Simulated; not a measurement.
## Electronic structure of RbCl4 in real space

Input

```
crystal:
  lattice:
    - [4.7869016063, 3.6e-09, 0.0]
    - [-2.3934508063, 4.1455783947, 0.0]
    - [0.0, 0.0, 31.70632288]
  atoms:
    - { symbol: Rb, position: [0.0, 0.0, 0.2838550542] }
    - { symbol: Cl, position: [0.3333333333, 0.6666666667, 0.2157117666] }
    - { symbol: Cl, position: [0.6666666667, 0.3333333333, 0.2157117666] }
    - { symbol: Cl, position: [0.3333333333, 0.6666666667, 0.3519983418] }
    - { symbol: Cl, position: [0.6666666667, 0.3333333333, 0.3519983418] }
  periodic: [true, true, false]
basis:
  ecutwfc: 420
kpoints:
  mp_grid: { grid: [12, 12, 1] }
hamiltonian:
  xc: pbe
scf:
  occupations: { method: gaussian, width: 0.1 }
output:
  forces: true
  stress: true
  eigenvalues: true
  write_density: true
  write_potential: true
  elf: true
  volumetric_format: npy
relax:
  adjacent_minimum: "off"
  f_tol: 0.01
  max_steps: 80
  cell: { stress_2d_tol: 0.02 }
```

Launched as:

```sh
dft run input.yaml --threads 1 --pin off --max-ram 2048MiB --backend cpu --events-out ev --progress --plain --runs-dir out
```

The fields are those of the relaxed geometry.

A structure generated by program, which may or may not match a known phase; computed without spin polarisation.

The calculation used DFT PBE, scalar-relativistic, plane waves, PAW.

In a PAW calculation such maps are meaningful between the atoms, not at the nuclei.

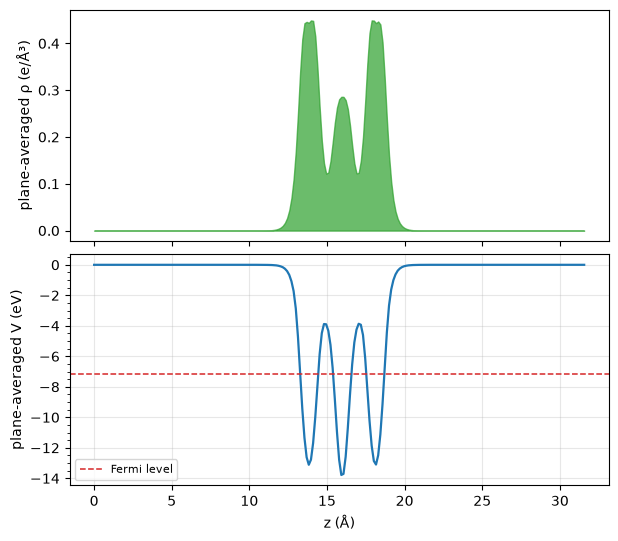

Figure 1. Plane average of the electrostatic potential energy of an electron and of the valence electron density across the slab.

How far below the vacuum level is the Fermi level?

Answer. The potential is flat in the vacuum, 7.19 eV above the Fermi level; this is the work function, the same on both faces.

How thick is the slab, and how wide the vacuum?

Answer. The outermost nuclei are 4.3 Å apart, in 3 atomic planes; the rest of the cell's height, 27.4 Å, is vacuum.

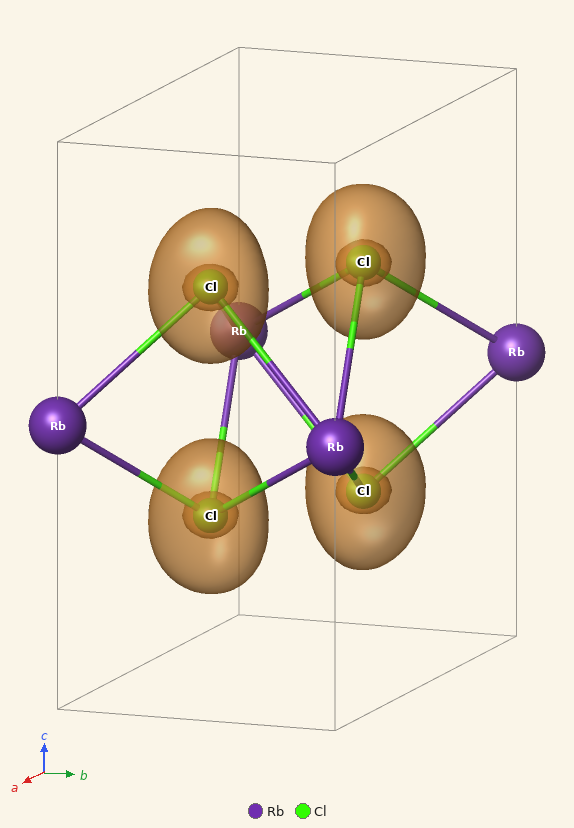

Figure 2. Isosurface of the ELF at 0.75 (orange), seen at an oblique angle. Only the valence region is drawn (cores and ρ < 0.01 e/Å³ removed). Sticks mark near contacts.

Where are the electrons localised?

Answer. The surface consists of four regions wrapped around Cl (the valence shell of each), counted in one cell of 5 atoms. Counts are for one cell; the picture repeats the cell along the surface.


Rb–Cl (3.51 Å): the ELF is about 0 at the midpoint; no shared electron pair shows on this line.

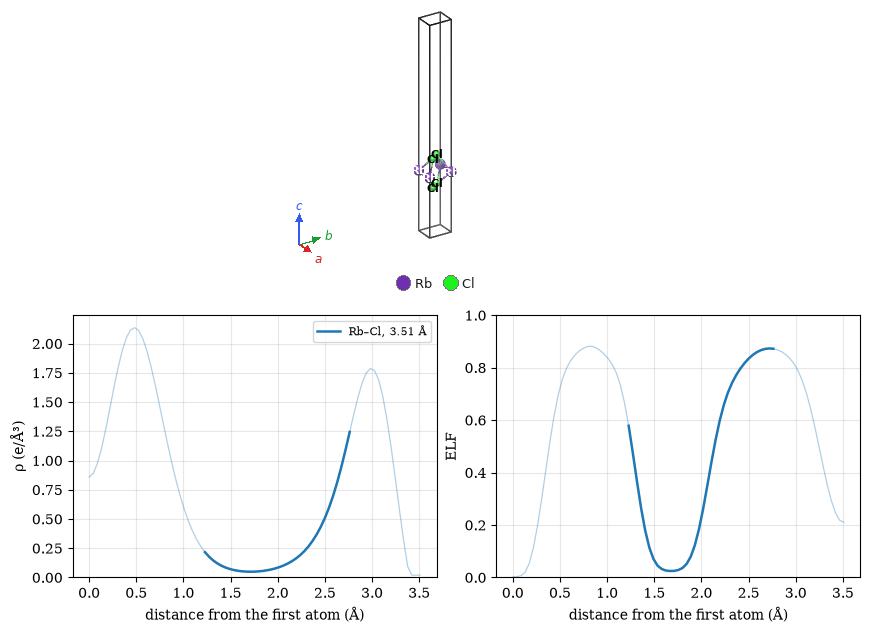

Figure 3. Valence electron density and ELF along straight lines between neighbouring atoms. Thin, pale parts lie inside the atomic spheres. The structure is drawn too.

What can be read from the curves?

Answer. Rb–Cl (3.51 Å): the density is about 0.05 e/Å³ at the midpoint; the ELF is about 0 at the midpoint: no shared electron pair shows on this line.

Metal or insulator at this level of theory?

Answer. It is metallic or semimetallic at this level of theory: no gap opens.

The PBE cell relaxation behind this (5 atoms in its input) took 51 s of wall time on one thread of Arm Neoverse V2, with a peak memory of 0.72 GiB. The host was shared with other jobs. The program was a development build.
